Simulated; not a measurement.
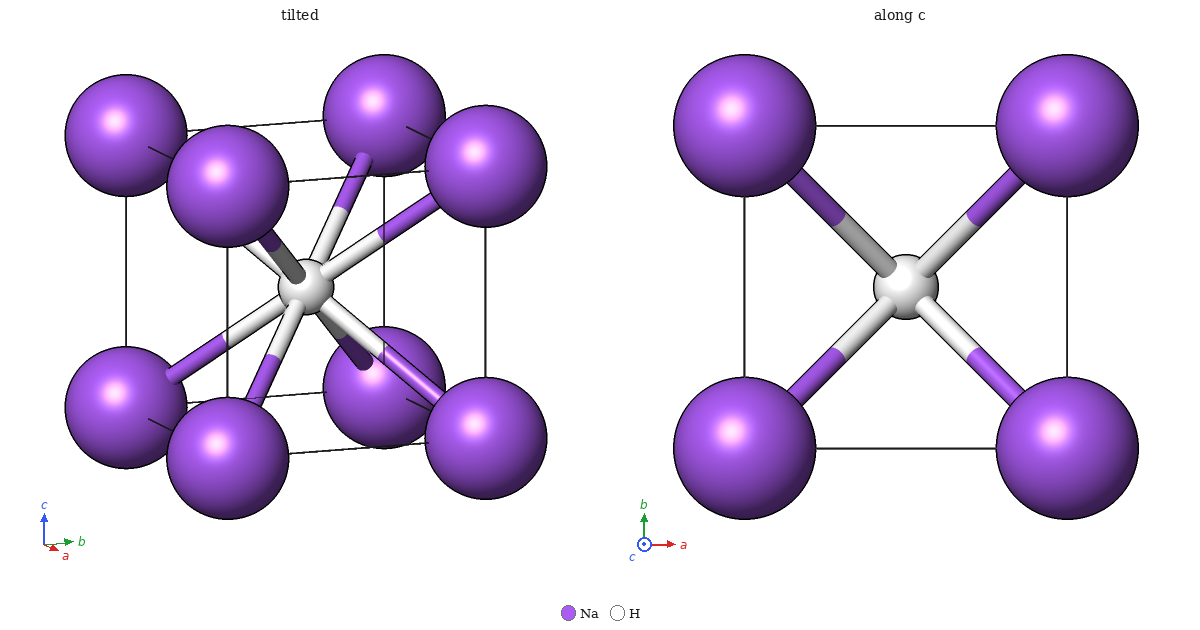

The crystal in a ball-and-stick representation, seen slightly off an axis and along the c axis. The frame is the conventional unit cell; atoms at its boundary are shown with their periodic copies.

NaH, caesium chloride (CsCl, B2) type, space group Pm-3m (No. 221), a = 2.932 Å, b = 2.932 Å, c = 2.932 Å, α = 90.00°, β = 90.00°, γ = 90.00°. It derives from a structure type filled with these elements by a generator (whether the compound takes this form wasn't checked). Earlier steps of the study may have refined or changed the cell and positions. It was run through an electronic-structure code as a DFT input.

This one geometry was computed with an electronic-structure code (DFT, plane waves, PAW) at six levels of theory: HSE06, dielectric-dependent PBE0 (fraction 1/eps_inf of PBE), PBE, LC-wPBE, r2SCAN0 and r2SCAN. It was relaxed beforehand with r2SCAN.

Question: How does the band gap change with the level of theory?

Answer: PBE: a gap of 1.03 eV, indirect; r2SCAN: a gap of 1.60 eV, indirect; HSE06: a gap of 1.88 eV, indirect; dielectric-dependent PBE0 (fraction 1/eps_inf of PBE): a gap of 2.91 eV, indirect; r2SCAN0: a gap of 2.96 eV, indirect; LC-wPBE: a gap of 6.57 eV, indirect.

Question: Collect the results in a table.

Answer:
| level | cutoff (eV) | k-mesh of the run's cell | gap (eV) | pressure (GPa) |
| --- | --- | --- | --- | --- |
| HSE06 | 420 | 6×6×6 | 1.88 | 0.3 |
| dielectric-dependent PBE0 (fraction 1/eps_inf of PBE) | 420 | 6×6×6 | 2.91 | 0.2 |
| PBE | 420 | 8×8×8 | 1.03 | 0.8 |
| LC-wPBE | 420 | 6×6×6 | 6.57 | 0.2 |
| r2SCAN0 | 500 | 6×6×6 | 2.96 | -0.2 |
| r2SCAN | 500 | 8×8×8 | 1.60 | 0.0 |

Gaps are taken on the k-mesh, the band path or extra points of each run.

Timing: 6 timed runs behind this (inputs of 2 atoms) took 1.4 to 55 s of wall time each (median 29 s), on 2 threads of Intel Xeon at 2.5 GHz (Skylake/Cascade Lake). For example: PBE band structure, 1.4 s; r2SCAN single point, 2.4 s; LC-wPBE single point, 22 s; HSE06 single point, 36 s; r2SCAN0 single point, 55 s. The times give a sense of scale, and aren't a controlled comparison. The hosts were shared with other jobs. The program was a development build.
